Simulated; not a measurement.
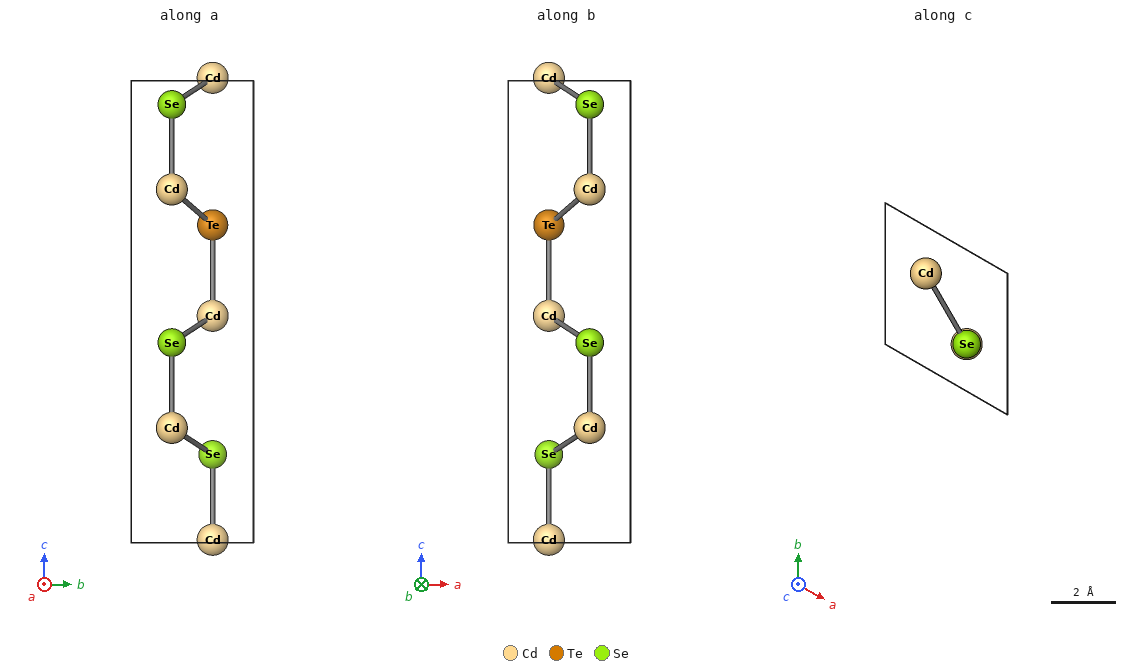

This ball-and-stick model is shown along the a axis, along the b axis and along the c axis. Atoms at the boundary of the conventional unit cell (the box) are drawn once for each face, edge or corner they touch.

Lattice parameters: a = 4.457 Å, b = 4.457 Å, c = 14.564 Å, α = 90.00°, β = 90.00°, γ = 120.00°.

Q: Turn the picture into a table of Wyckoff sites, with free fractional coordinates to two decimals.

A: Space group P3m1 (No. 156).
| atom | site | x | y | z |
| --- | --- | --- | --- | --- |
| Cd | 1b | 0.3333 | 0.6667 | 0.01 |
| Cd | 1b | 0.3333 | 0.6667 | 0.49 |
| Cd | 1c | 0.6667 | 0.3333 | 0.25 |
| Cd | 1c | 0.6667 | 0.3333 | 0.76 |
| Te | 1b | 0.3333 | 0.6667 | 0.69 |
| Se | 1b | 0.3333 | 0.6667 | 0.19 |
| Se | 1c | 0.6667 | 0.3333 | 0.43 |
| Se | 1c | 0.6667 | 0.3333 | 0.95 |

The structure comes from a structure type filled with these elements by a generator (whether the compound takes this form wasn't checked). Earlier steps of the study, as a rule a relaxation of our own, may have changed the cell and positions, so they can lie some per cent off the listed ones. It was run through an electronic-structure code as a DFT input.

Timing: the PBE single point behind this (8 atoms in its input) took 83 s of wall time on 4 threads of Intel Xeon 6975P-C (Granite Rapids), with a peak memory of 2.3 GiB. Command: `dft run input.yaml --threads 4 --pin off --max-ram 8192MiB --backend cpu --events-out ev --progress --plain --runs-dir out`. The host was shared, so the time is rough. The program was a development build.
